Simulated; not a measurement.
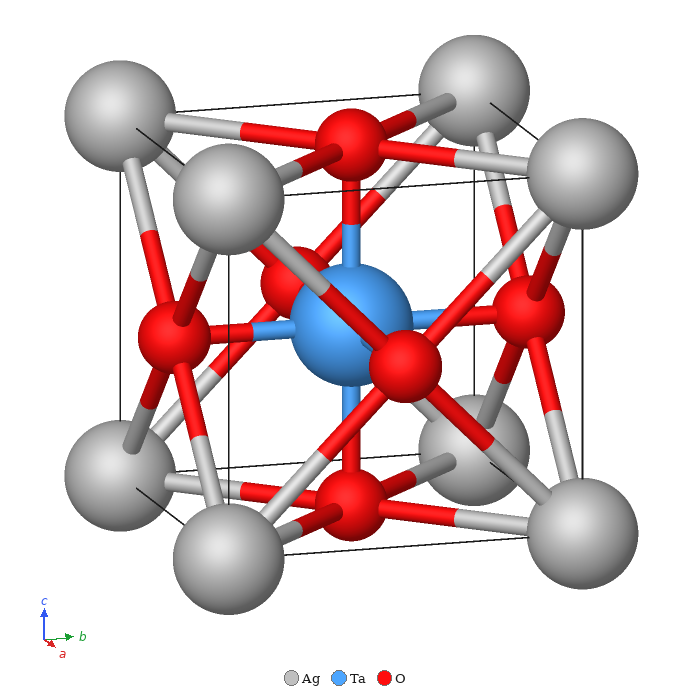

An orthographic ball-and-stick view of the structure, slightly off an axis. The parallelepiped is the conventional unit cell.

TaAgO3, cubic perovskite, space group Pm-3m (No. 221), a = 3.958 Å, b = 3.958 Å, c = 3.958 Å, α = 90.00°, β = 90.00°, γ = 90.00°. The cell started as a structure type filled with these elements by a generator (whether the compound takes this form wasn't checked). Earlier steps of the study may have refined or changed the cell and positions. A calculation with the program used it as input.

This one geometry was computed with an electronic-structure code (DFT, plane waves, PAW) at three levels of theory: r2SCAN, HSE06 and PBE. It was relaxed beforehand with r2SCAN.

Which level gives the highest pressure at this volume, and what does that say about its equilibrium volume?

Highest: PBE (5.8 GPa), which points to the largest equilibrium volume. Lowest, with the smallest volume: r2SCAN (0.0 GPa) and HSE06 (0.0 GPa). Levels within 0.5 GPa of each other can't be told apart.

How does the band gap change with the level of theory?

PBE: a gap of 1.77 eV, indirect; r2SCAN: a gap of 2.38 eV, indirect; HSE06: a gap of 3.45 eV, indirect.

Collect the results in a table.

| level | cutoff (eV) | k-mesh of the run's cell | gap (eV) | pressure (GPa) |
| --- | --- | --- | --- | --- |
| r2SCAN | 500 | 6×6×6 | 2.38 | 0.0 |
| HSE06 | 420 | 4×4×4 | 3.45 | 0.0 |
| PBE | 420 | 6×6×6 | 1.77 | 5.8 |

Gaps are taken on the k-mesh, the band path or extra points of each run.

Wall times with 5 atoms in the input: PBE single point, 1.5 s; r2SCAN single point, 3.3 s; HSE06 single point, 40 s. They ran on 2 threads (processor not recorded). Launch command: `dft run input.yaml --threads 2 --pin off --max-ram 2211MiB --backend cpu --events-out ev --progress --plain --runs-dir out`. The times give a sense of scale, and aren't a controlled comparison. The program was a development build.
